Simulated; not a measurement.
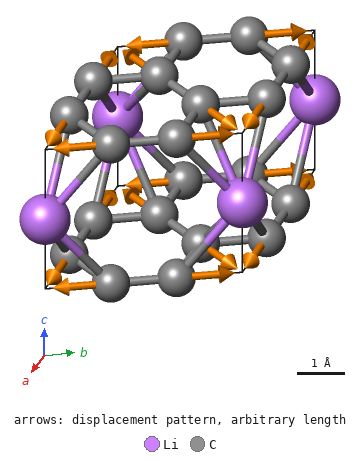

Phonons of crystalline LiC6 (a generated structure), space group P6/mmm (No. 191), at the zone centre. The optical levels lie at 232 (×2), 460 (×2), 481, 506 (×2), 766, 967, 993, 1155 (×2), 1159 (×2), 1378, 1390 (×2), 1416 cm⁻¹. One mode is drawn. Displacements are drawn as orange arrows; their common scale and sign are arbitrary. The picture is a ball-and-stick view of the cell of the calculation, seen from a free direction.

Computed with DFT PBE+D3(BJ), scalar-relativistic, plane waves, PAW. Set-up: plane-wave cutoff 420 eV; k-point mesh 12 × 12 × 10; occupations fermi dirac; smearing width 0.15 eV; no spin polarisation.

The frequencies depend somewhat on the k-mesh and the smearing.

> To which level does it belong?

The level at 1416 cm⁻¹. This is the A₁g mode, the highest optical level, Raman-active by symmetry. The Li atoms stay at rest; atoms of one kind move against one another, with no net shift of their sublattice; of the bonds it mainly stretches C–C, some lengthening while others shorten.

Time and hardware: the PBE+D3(BJ) phonon run behind this needed 4.7 min on one thread of Arm Neoverse N1, with a peak memory of 1.3 GiB. Command: `dft run input.yaml --threads 1 --pin off --max-ram 2048MiB --backend cpu --events-out ev --progress --plain --runs-dir out`. The host was shared, and the program was a development build.
